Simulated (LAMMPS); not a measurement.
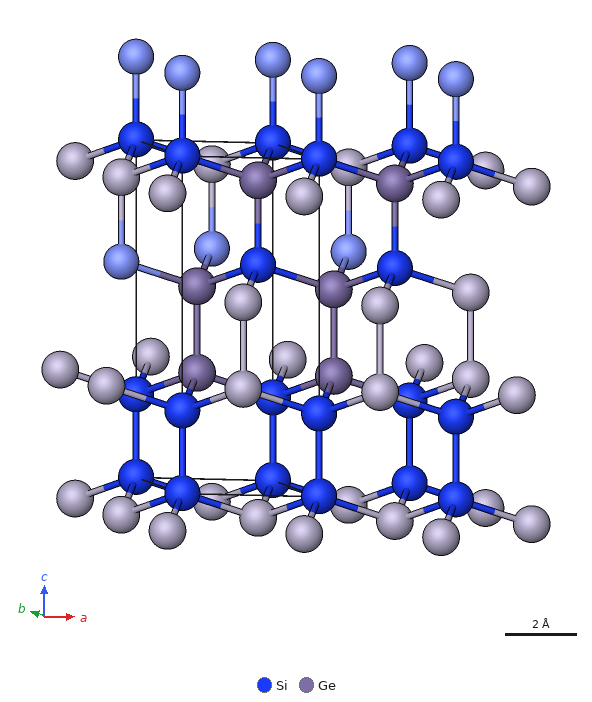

The structure as given in the input (ball-and-stick view of the cell of the calculation, repeated 2 × 1 × 1, seen slightly off an axis; neighbours outside the cell are drawn fainter). An atom can appear more than once, as a periodic image. Near neighbours in the periodic cell (some may lie outside the picture): Si has 3 Ge at 2.40 Å and 1 Si at 2.35 Å; Si has 4 Ge at 2.40 Å; Ge has 1 Ge at 2.46 Å and 3 Si at 2.40 Å; Ge has 4 Si at 2.40 Å.

## Geometry relaxation of GeSi

System: GeSi (P3m1, 6 atoms in the cell).
Method: classical potential SiCGe.tersoff (style tersoff) (LAMMPS 22 Jul 2025 update 4).

The structure was built on a prototype by a generator. The geometry comes from this level: r2SCAN.

Input:
```
units metal
boundary p p p
atom_style atomic
read_data data.lmp
pair_style tersoff
pair_coeff * * SiCGe.tersoff Si(D) Ge
thermo_style custom step pe press pxx pyy pzz pyz pxz pxy vol fmax
thermo_modify format float %.8f
dump 1 all custom 10 dump.lmp id type x y z fx fy fz
dump_modify 1 sort id format float %.8f
thermo 10
fix 1 all box/relax tri 0.0 vmax 0.001
min_style cg
minimize 0.0 1.0e-6 400 4000
minimize 0.0 1.0e-6 400 4000
unfix 1
undump 1
write_dump all custom end.lmp id type x y z modify sort id format float %.8f
run 0
```

File data.lmp:
```
crystal

6 atoms
2 atom types

0.0 3.92521189 xlo xhi
0.0 3.39933322 ylo yhi
0.0 9.59233760 zlo zhi
-1.96260595 0.00000000 0.00000000 xy xz yz

Masses

1 28.0850
2 72.6300

Atoms

1 1 0.00000000 0.00000000 0.01770358
2 1 1.96260595 1.13311107 6.40905166
3 2 0.00000000 2.26622214 3.15903654
4 2 1.96260595 1.13311107 8.80998897
5 2 0.00000000 2.26622214 5.61808057
6 1 1.96260595 3.39933322 2.36506707
```

Hardware: 1 thread of Arm Neoverse V1, 24 GiB of memory available, shared host.

Run as:
```bash
lmp -in in.lmp -log none -nocite
```

What the program printed:
```
using 1 OpenMP thread(s) per MPI task
Reading data file ...
  triclinic box = (0 0 0) to (3.9252119 3.3993332 9.5923376) with tilt (-1.9626059 0 0)
WARNING: Triclinic box skew is large. LAMMPS will run inefficiently. (src/src/domain.cpp:221)
  1 by 1 by 1 MPI processor grid
  reading atoms ...
  6 atoms
  read_data CPU = 0.001 seconds
Neighbor list info ...
  max neighbors/atom: 2000, page size: 100000
  master list distance cutoff = 5.1
  ghost atom cutoff = 5.1
  binsize = 2.55, bins = 3 2 4
  1 neighbor lists, perpetual/occasional/extra = 1 0 0
  (1) pair tersoff, perpetual
      attributes: full, newton on
      pair build: full/bin/atomonly
      stencil: full/bin/3d
      bin: standard
Setting up cg style minimization ...
  Unit style    : metal
  Current step  : 0
WARNING: Energy due to 6 extra global DOFs will be included in minimizer energies
 (src/src/min.cpp:222)
Per MPI rank memory allocation (min/avg/max) = 4.201 | 4.201 | 4.201 Mbytes
   Step         PotEng         Press           Pxx            Pyy            Pzz            Pyz            Pxz            Pxy           Volume          Fmax
         0  -25.39481424 -2071.35300517 -3045.07944674 -3045.08340778 -123.89616100 -0.00069241 0.00050029 0.00008781 127.99155027 0.10160011
        10  -25.39591980 0.26338270 0.22747026 -0.33084754 0.89352539 -0.09656667 10.62290438 -24.33757973 127.66466627 0.00059181
        20  -25.39591986 0.00961943 0.56537255 0.05174424 -0.58825849 -0.09571289 0.27932784 -0.05507462 127.66468780 0.00001883
        30  -25.39591986 0.00615762 -0.05440933 0.05524104 0.01764116 0.02155714 -0.02028188 0.02777856 127.66468671 0.00000231
        40  -25.39591986 -0.00106900 0.03235692 -0.03484018 -0.00072372 -0.01324213 0.00524007 -0.00064068 127.66468790 0.00000071
        48  -25.39591986 -0.00011227 0.00501945 -0.00532029 -0.00003595 -0.00201177 0.00303480 0.00125188 127.66468772 0.00000036
Loop time of 0.00171407 on 1 procs for 48 steps with 6 atoms

100.0% CPU use with 1 MPI tasks x 1 OpenMP threads

Minimization stats:
  Stopping criterion = force tolerance
  Energy initial, next-to-last, final =
      -25.394814244592  -25.3959198590952  -25.3959198590955
  Force two-norm initial, final = 0.3727945 8.8875713e-07
  Force max component initial, final = 0.24325968 4.2472169e-07
  Final line search alpha, max atom move = 1 4.2472169e-07
  Iterations, force evaluations = 48 94

MPI task timing breakdown:
Section |  min time  |  avg time  |  max time  |%varavg| %total
---------------------------------------------------------------
Pair    | 0.00096284 | 0.00096284 | 0.00096284 |   0.0 | 56.17
Neigh   | 0          | 0          | 0          |   0.0 |  0.00
Comm    | 7.2885e-05 | 7.2885e-05 | 7.2885e-05 |   0.0 |  4.25
Output  | 0.00012437 | 0.00012437 | 0.00012437 |   0.0 |  7.26
Modify  | 0          | 0          | 0          |   0.0 |  0.00
Other   |            | 0.000554   |            |       | 32.32

Nlocal:              6 ave           6 max           6 min
Histogram: 1 0 0 0 0 0 0 0 0 0
Nghost:            186 ave         186 max         186 min
Histogram: 1 0 0 0 0 0 0 0 0 0
Neighs:              0 ave           0 max           0 min
Histogram: 1 0 0 0 0 0 0 0 0 0
FullNghs:          168 ave         168 max         168 min
Histogram: 1 0 0 0 0 0 0 0 0 0

Total # of neighbors = 168
Ave neighs/atom = 28
Neighbor list builds = 0
Dangerous builds = 0
Setting up cg style minimization ...
  Unit style    : metal
  Current step  : 48
WARNING: Energy due to 6 extra global DOFs will be included in minimizer energies
 (src/src/min.cpp:222)
Per MPI rank memory allocation (min/avg/max) = 5.452 | 5.452 | 5.452 Mbytes
   Step         PotEng         Press           Pxx            Pyy            Pzz            Pyz            Pxz            Pxy           Volume          Fmax
        48  -25.39591986 -0.00011227 0.00501945 -0.00532029 -0.00003595 -0.00201177 0.00303480 0.00125188 127.66468772 0.00000036
        49  -25.39591986 0.00020567 -0.00475473 0.00522591 0.00014583 0.00197811 0.00445028 -0.00292524 127.66468767 0.00000036
Loop time of 7.8044e-05 on 1 procs for 1 steps with 6 atoms

34.6% CPU use with 1 MPI tasks x 1 OpenMP threads

Minimization stats:
  Stopping criterion = force tolerance
  Energy initial, next-to-last, final =
     -25.3959198590955  -25.3959198590955  -25.3959198590953
  Force two-norm initial, final = 8.879886e-07 9.0426611e-07
  Force max component initial, final = 4.2393141e-07 4.16411e-07
  Final line search alpha, max atom move = 1 4.16411e-07
  Iterations, force evaluations = 1 2

MPI task timing breakdown:
Section |  min time  |  avg time  |  max time  |%varavg| %total
---------------------------------------------------------------
Pair    | 3.1329e-05 | 3.1329e-05 | 3.1329e-05 |   0.0 | 40.14
Neigh   | 0          | 0          | 0          |   0.0 |  0.00
Comm    | 2.868e-06  | 2.868e-06  | 2.868e-06  |   0.0 |  3.67
Output  | 0          | 0          | 0          |   0.0 |  0.00
Modify  | 0          | 0          | 0          |   0.0 |  0.00
Other   |            | 4.385e-05  |            |       | 56.18

Nlocal:              6 ave           6 max           6 min
Histogram: 1 0 0 0 0 0 0 0 0 0
Nghost:            186 ave         186 max         186 min
Histogram: 1 0 0 0 0 0 0 0 0 0
Neighs:              0 ave           0 max           0 min
Histogram: 1 0 0 0 0 0 0 0 0 0
FullNghs:          168 ave         168 max         168 min
Histogram: 1 0 0 0 0 0 0 0 0 0

Total # of neighbors = 168
Ave neighs/atom = 28
Neighbor list builds = 0
Dangerous builds = 0
WARNING: No fixes with time integration, atoms won't move
Setting up Verlet run ...
  Unit style    : metal
  Current step  : 49
  Time step     : 0.001
Per MPI rank memory allocation (min/avg/max) = 3.076 | 3.076 | 3.076 Mbytes
   Step         PotEng         Press           Pxx            Pyy            Pzz            Pyz            Pxz            Pxy           Volume          Fmax
        49  -25.39591986 0.00020567 -0.00475473 0.00522591 0.00014583 0.00197811 0.00445028 -0.00292524 127.66468767 0.00000036
Loop time of 1.365e-06 on 1 procs for 0 steps with 6 atoms

0.0% CPU use with 1 MPI tasks x 1 OpenMP threads

MPI task timing breakdown:
Section |  min time  |  avg time  |  max time  |%varavg| %total
---------------------------------------------------------------
Pair    | 0          | 0          | 0          |   0.0 |  0.00
Neigh   | 0          | 0          | 0          |   0.0 |  0.00
Comm    | 0          | 0          | 0          |   0.0 |  0.00
Output  | 0          | 0          | 0          |   0.0 |  0.00
Modify  | 0          | 0          | 0          |   0.0 |  0.00
Other   |            | 1.365e-06  |            |       |100.00

Nlocal:              6 ave           6 max           6 min
Histogram: 1 0 0 0 0 0 0 0 0 0
Nghost:            186 ave         186 max         186 min
Histogram: 1 0 0 0 0 0 0 0 0 0
Neighs:              0 ave           0 max           0 min
Histogram: 1 0 0 0 0 0 0 0 0 0
FullNghs:          168 ave         168 max         168 min
Histogram: 1 0 0 0 0 0 0 0 0 0

Total # of neighbors = 168
Ave neighs/atom = 28
Neighbor list builds = 0
Dangerous builds = 0
```

Trajectory as extended XYZ (Å, eV, eV/Å), 7 frames, from step=0 to step=49:
```
6
Lattice="3.9252 0.0000 0.0000 -1.9626 3.3993 0.0000 0.0000 0.0000 9.5923" Properties=species:S:1:pos:R:3:forces:R:3 step=0 energy=-25.39481 pressure_GPa=-0.21
Si    0.0000    0.0000    0.0177    0.0000   0.0000  -0.0389
Si    1.9626    1.1331    6.4091    0.0000   0.0000   0.0228
Ge    0.0000    2.2662    3.1590    0.0000   0.0000   0.1016
Ge    1.9626    1.1331    8.8100    0.0000   0.0000  -0.0203
Ge    0.0000    2.2662    5.6181    0.0000   0.0000  -0.0857
Si    0.0000    0.0000    2.3651    0.0000   0.0000   0.0204
6
Lattice="3.9179 0.0000 0.0000 -1.9589 3.3930 0.0000 -0.0000 0.0000 9.6035" Properties=species:S:1:pos:R:3:forces:R:3 step=10 energy=-25.39592 pressure_GPa=0.00
Si    0.0037    0.0032    0.0117    0.0003   0.0000   0.0006
Si    1.9626    1.1342    6.4112    0.0003   0.0000  -0.0006
Ge    0.0037    2.2652    3.1648    0.0003   0.0000   0.0002
Ge    1.9626    1.1342    8.8106   -0.0003   0.0000  -0.0001
Ge    0.0037    2.2652    5.6143   -0.0003   0.0000   0.0000
Si    0.0036    0.0032    2.3635   -0.0003   0.0000  -0.0001
6
Lattice="3.9179 0.0000 0.0000 -1.9590 3.3930 0.0000 -0.0000 0.0000 9.6036" Properties=species:S:1:pos:R:3:forces:R:3 step=20 energy=-25.39592 pressure_GPa=0.00
Si    0.0037    0.0032    0.0117    0.0000   0.0000   0.0000
Si    1.9626    1.1342    6.4111    0.0000   0.0000   0.0000
Ge    0.0036    2.2652    3.1648    0.0000   0.0000   0.0000
Ge    1.9626    1.1342    8.8106    0.0000   0.0000   0.0000
Ge    0.0036    2.2652    5.6143    0.0000   0.0000   0.0000
Si    0.0036    0.0032    2.3635    0.0000   0.0000   0.0000
6
Lattice="3.9179 0.0000 0.0000 -1.9590 3.3930 0.0000 0.0000 0.0000 9.6035" Properties=species:S:1:pos:R:3:forces:R:3 step=30 energy=-25.39592 pressure_GPa=0.00
Si    0.0037    0.0032    0.0117    0.0000   0.0000   0.0000
Si    1.9626    1.1342    6.4111    0.0000   0.0000   0.0000
Ge    0.0037    2.2652    3.1648    0.0000   0.0000   0.0000
Ge    1.9626    1.1342    8.8106    0.0000   0.0000   0.0000
Ge    0.0037    2.2652    5.6143    0.0000   0.0000   0.0000
Si    0.0037    0.0032    2.3635    0.0000   0.0000   0.0000
6
Lattice="3.9179 0.0000 0.0000 -1.9590 3.3930 0.0000 0.0000 0.0000 9.6035" Properties=species:S:1:pos:R:3:forces:R:3 step=40 energy=-25.39592 pressure_GPa=-0.00
Si    0.0037    0.0032    0.0117    0.0000   0.0000   0.0000
Si    1.9626    1.1342    6.4111    0.0000   0.0000   0.0000
Ge    0.0037    2.2652    3.1648    0.0000   0.0000   0.0000
Ge    1.9626    1.1342    8.8106    0.0000   0.0000   0.0000
Ge    0.0037    2.2652    5.6143    0.0000   0.0000   0.0000
Si    0.0037    0.0032    2.3635    0.0000   0.0000   0.0000
6
Lattice="3.9179 0.0000 0.0000 -1.9590 3.3930 0.0000 0.0000 0.0000 9.6035" Properties=species:S:1:pos:R:3:forces:R:3 step=48 energy=-25.39592 pressure_GPa=-0.00
Si    0.0037    0.0032    0.0117    0.0000   0.0000   0.0000
Si    1.9626    1.1342    6.4111    0.0000   0.0000   0.0000
Ge    0.0037    2.2652    3.1648    0.0000   0.0000   0.0000
Ge    1.9626    1.1342    8.8106    0.0000   0.0000   0.0000
Ge    0.0037    2.2652    5.6143    0.0000   0.0000   0.0000
Si    0.0037    0.0032    2.3635    0.0000   0.0000   0.0000
6
Lattice="3.9179 0.0000 0.0000 -1.9590 3.3930 0.0000 0.0000 0.0000 9.6035" Properties=species:S:1:pos:R:3:forces:R:3 step=49 energy=-25.39592 pressure_GPa=0.00
Si   -1.9553    3.3962    0.0117    0.0000   0.0000   0.0000
Si    1.9626    1.1342    6.4111    0.0000   0.0000   0.0000
Ge    0.0037    2.2652    3.1648    0.0000   0.0000   0.0000
Ge    1.9626    1.1342    8.8106    0.0000   0.0000   0.0000
Ge    0.0037    2.2652    5.6143    0.0000   0.0000   0.0000
Si    1.9626    3.3962    2.3635    0.0000   0.0000   0.0000
```

Results in brief:

| quantity | value |
| --- | --- |
| outcome | converged |
| space group (tolerance 0.01 Å) | P3m1 (156) |
| potential energy | −25.3959 eV |
| pressure | 0.00 GPa |
| final volume | 127.66 Å³ |
| final cell | a = 3.918 Å, b = 3.918 Å, c = 9.604 Å, α = 90.00°, β = 90.00°, γ = 120.00° |
| peak memory | 0.03 GiB |

Timing: the LAMMPS run behind this (6 atoms in its input) needed 0.13 s of wall time on one thread of Arm Neoverse V1. The machine was shared, so the time is rough.
